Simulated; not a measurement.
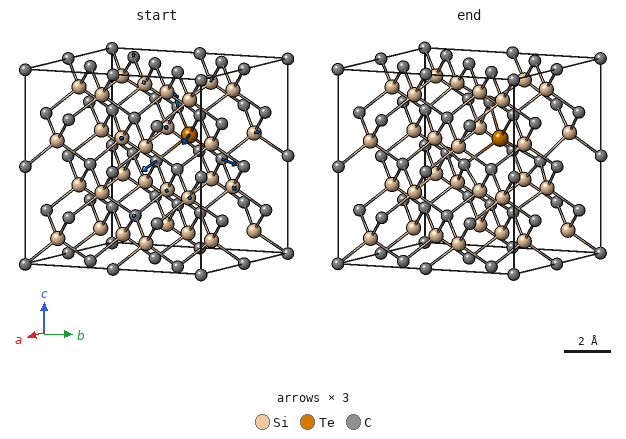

The structure of a defect cell of composition Si31TeC32 (cell charge −1) before (left) and after (right) a relaxation, at one scale. The blue arrows give the displacements, magnified 3 times.

A ball-and-stick model of the cell of the calculation (origin shifted), seen from a free direction.

Computed with DFT, PBEsol, PAW, plane waves. Settings: plane-wave cutoff 420 eV; k-point mesh 1 × 1 × 1; mesh shifted by (0.25, 0.25, 0.25); collinear spin; atoms relaxed in a fixed cell; force threshold 0.03 eV/Å; at most 80 steps.

What changed between the two?

A C atom moves most: 0.32 Å along [2 −1 −1]. By element the largest moves are C 0.32 Å, Te 0.26 Å, Si 0.11 Å. The cell doesn't change. Among the contacts that change: C–Te 1.900 → 2.157 Å, C–Te 1.877 → 2.104 Å, C–Te 1.899 → 2.108 Å, C–Si 1.952 → 1.843 Å. Bond angles that change, for instance: Si–C–Te 111.5° → 93.7°, Si–C–Te 109.5° → 93.9°, C–Si–C 111.5° → 101.5°. After 7 geometry steps the energy has fallen by 2.907 eV per cell of the calculation. The largest force component goes from 3.4 to 0.02 eV/Å. The program noted that the starting moments weren't kept. Cost: 5 s on 1 × NVIDIA GB200 with 8 threads of Arm Neoverse-V2, peak memory 1.7 GiB.

Limits of the set-up: the cell is charged, on a uniform background, and energies carry no finite-size correction.
